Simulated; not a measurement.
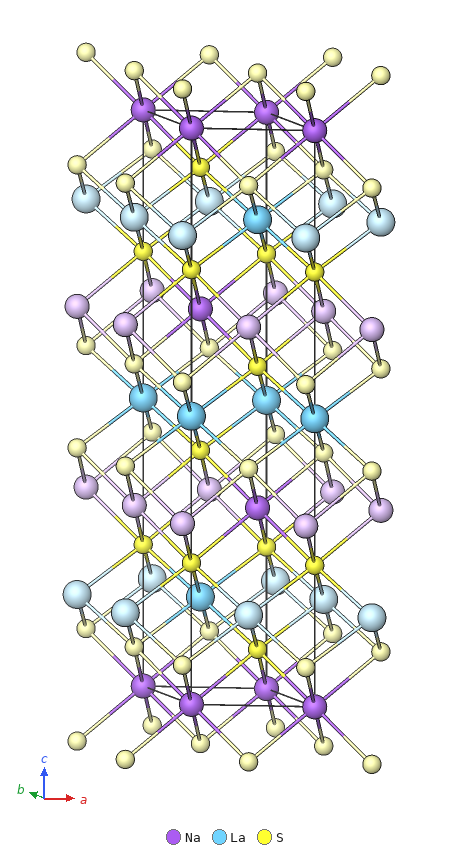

Ball-and-stick drawing of the structure, looking slightly off an axis. The edges of the conventional unit cell are marked. Atoms outside the box are added where they are bonded to one inside, in fainter colours.

NaLaS2, α-NaFeO₂ type, space group R-3m (No. 166), a = 4.225 Å, b = 4.225 Å, c = 19.847 Å, α = 90.00°, β = 90.00°, γ = 120.00°. Origin of the cell: a structure type filled with these elements by a generator (whether the compound takes this form wasn't checked). Earlier steps of the study, as a rule a relaxation of our own, may have changed the cell and positions, so they can lie some per cent off the listed ones. A calculation with the program used it as input.

This one geometry was computed with an electronic-structure code (DFT, plane waves, PAW) at four levels of theory: PBE, r2SCAN, PBE with spin-orbit coupling and LDA. It was relaxed beforehand with r2SCAN.

Which level gives the highest pressure at this volume, and what does that say about its equilibrium volume?

Highest: PBE (0.2 GPa), r2SCAN (0.0 GPa) and PBE with spin-orbit coupling (0.2 GPa), which points to the largest equilibrium volume. Lowest, with the smallest volume: LDA (-3.4 GPa). Levels within 0.5 GPa of each other can't be told apart.

How does the band gap change with the level of theory?

LDA: a gap of 2.40 eV, indirect; PBE with spin-orbit coupling: a gap of 2.56 eV, indirect; PBE: a gap of 2.57 eV, indirect; r2SCAN: a gap of 2.92 eV, indirect.

Collect the results in a table.

| level | cutoff (eV) | k-mesh of the run's cell | gap (eV) | pressure (GPa) |
| --- | --- | --- | --- | --- |
| PBE | 420 | 8×8×8 | 2.57 | 0.2 |
| r2SCAN | 500 | 8×8×8 | 2.92 | 0.0 |
| PBE with spin-orbit coupling | 420 | 8×8×8 | 2.56 | 0.2 |
| LDA | 420 | 8×8×8 | 2.40 | -3.4 |

Gaps are taken on the k-mesh, the band path or extra points of each run.

Cost: 4 timed runs behind this (inputs of 4 atoms) took 4.1 to 26 s of wall time each, on 2 threads of Arm Neoverse V2. For example: LDA single point, 4.1 s; PBE band structure, 5.2 s; r2SCAN single point, 11 s. Launch command: `dft run input.yaml --threads 2 --pin off --max-ram 2211MiB --backend cpu --events-out ev --progress --plain --runs-dir out`. This isn't a like-for-like benchmark. The hosts were shared, so the times are rough. The program was a development build.
